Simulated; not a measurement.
System: zincblende BAs, space group F-43m (No. 216), 2 atoms in the primitive cell, relaxed with r2SCAN; unstrained, cubic a = 4.784 Å. The cell is strained biaxially in the (111) plane; the length along [111] and the atoms are relaxed again with r2SCAN. Points keep the names of the unstrained cell; those that the strain makes unlike carry their directions on the cubic axes x, y, z. Level of theory: PBE, built-in PAW set, no spin polarisation, no spin-orbit coupling, 10×10×10 k mesh, 420 eV cutoff.

At 0 % the lowest conduction levels at the points plotted lie 1.44 eV (X), 2.67 eV (L [111]), 2.67 eV (L [1−1−1]/[1−11]/[11−1]) and 3.28 eV (Γ) above the valence top at Γ.

How does each level move from −4 % to +5.76 %?

Answer. X goes from 0.83 through a maximum of 1.44 eV near 0 % to 1.00 eV, L [111] falls by 2.44 eV, L [1−1−1]/[1−11]/[11−1] goes from 2.65 through a maximum of 2.68 eV near −2 % to 2.17 eV and Γ goes from 2.48 through a maximum of 3.28 eV near 0 % to 2.55 eV. Unstrained, the L points are equivalent. At +5.76 % the lowest conduction level is 1.20 eV at L [111] and 2.17 eV at L [1−1−1]/[1−11]/[11−1] above the valence top, a splitting of 0.96 eV, or 167 meV for each 1 % of strain on average. The lowest is the one at X, over the whole range.

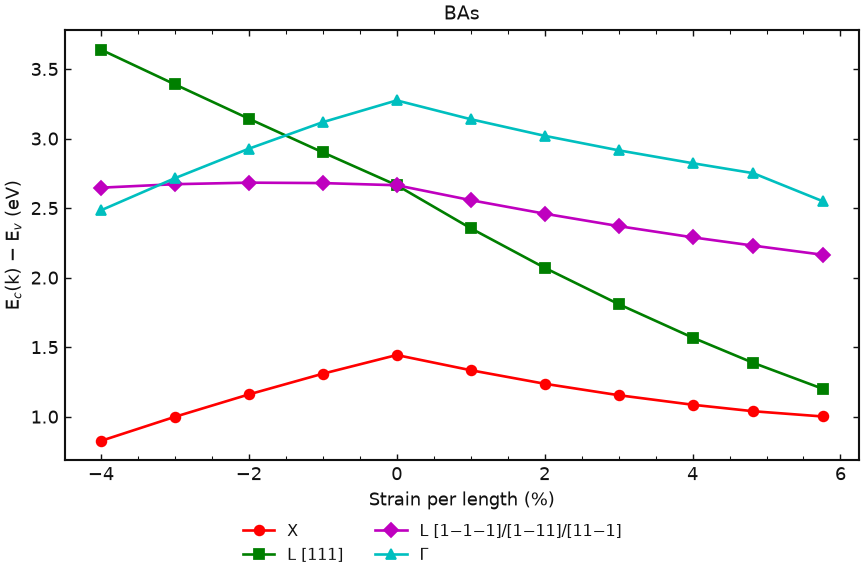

Lowest conduction level at each named k point, counted from the valence-band top at Γ.

| strain | X (eV) | L [111] (eV) | L [1−1−1]/[1−11]/[11−1] (eV) | Γ (eV) |
| --- | --- | --- | --- | --- |
| −4 % | 0.83 | 3.64 | 2.65 | 2.48 |
| −3 % | 1.00 | 3.39 | 2.67 | 2.72 |
| −2 % | 1.16 | 3.14 | 2.68 | 2.93 |
| −1 % | 1.31 | 2.90 | 2.68 | 3.12 |
| 0 % | 1.44 | 2.67 | 2.67 | 3.28 |
| +1 % | 1.34 | 2.36 | 2.56 | 3.14 |
| +2 % | 1.24 | 2.07 | 2.46 | 3.02 |
| +3 % | 1.16 | 1.81 | 2.37 | 2.92 |
| +4 % | 1.09 | 1.57 | 2.29 | 2.82 |
| +4.82 % | 1.04 | 1.39 | 2.23 | 2.75 |
| +5.76 % | 1.00 | 1.20 | 2.17 | 2.55 |

The smallest gap over all k points computed is 0.82, 0.95, 1.05, 1.13, 1.19, 1.15, 1.11, 1.08, 1.05, 1.03 and 1.00 eV in turn; it lies up to 0.26 eV under the lowest value plotted. The strain splits the threefold valence top at Γ, and levels count from its highest part. Spin-orbit coupling is left out, which matters for As. LDA, GGA and most meta-GGA functionals understate gaps.

Cost: 11 timed runs behind this (PBE single point; inputs of 2 atoms) needed 0.72 to 2.5 s of wall time each (median 1.8 s), on 2 to 4 threads of AMD EPYC 7R13 (Zen 3), where recorded. Launch command of the longest: `dft run input.yaml --threads 4 --pin off --max-ram 3686MiB --backend cpu --events-out ev --progress --plain --runs-dir out`. Some hosts were shared with other jobs. The program was a development build.
